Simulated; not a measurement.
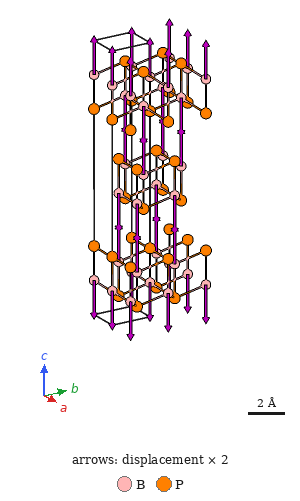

A relaxation of solid BP (a generated structure, set up in R-3m) (coarse preliminary run). The starting structure is drawn; purple arrows show the displacements (the part carried along by the change of the cell is left out), 2 times their true length.

Style: ball-and-stick. Shown: the conventional cell (3 times the calculation's cell), repeated 2 × 2 × 1 with one cell outlined, slightly off an axis. Lengths and directions refer to the drawn axes.

All numbers below come from DFT PBE, scalar-relativistic, plane waves, PAW. Settings: plane-wave cutoff 420 eV; k-point mesh 6 × 6 × 6; occupations gaussian; smearing width 0.1 eV; no spin polarisation; cell and atoms relaxed; force threshold 0.04 eV/Å; at most 70 steps.

> What did the optimiser do to the structure, and how much energy did it gain?

The largest moves relative to the cell, 1.13 Å, are those of B atoms. By element the largest moves are B 1.13 Å, P 0.04 Å. Cell: a = b 3.180 → 3.215 Å (+1.1 %), c 15.577 → 26.220 Å (+68.3 %). Volume +72.1 %. Among the contacts that change: B–B 2.248 → 4.823 Å, B–P 1.947 → 4.453 Å, B–P 1.947 → 1.856 Å. Near contacts open: B–P (1.95 → 4.45 Å). Bond angles that change, for instance: B–P–B 109.5° → 120.0°, P–B–P 109.5° → 120.0°. The space group stays R-3m (No. 166). The energy falls by 417 meV per atom in 21 accepted moves (25 points after the start). The largest force component goes from 2.4 to 0.00024 eV/Å. Pressure: 18.65 GPa at the start and 0.03 GPa at the end. The line search rejected the trial step at point 19 of the run, counted from 0. The SCF was repeated 3 times at an unchanged geometry on a basis and grid sized afresh for the cell, which shifted the energy by 37.1 meV per atom at most.

The PBE cell relaxation behind this (4 atoms in its input) took 65 s of wall time on one thread of Intel Xeon Platinum 8259CL (Skylake/Cascade Lake), with a peak memory of 0.49 GiB. Launch command: `dft run input.yaml --threads 1 --pin off --max-ram 2048MiB --backend cpu --events-out ev --progress --plain --runs-dir out`. The host was shared with other jobs. The program was a development build.
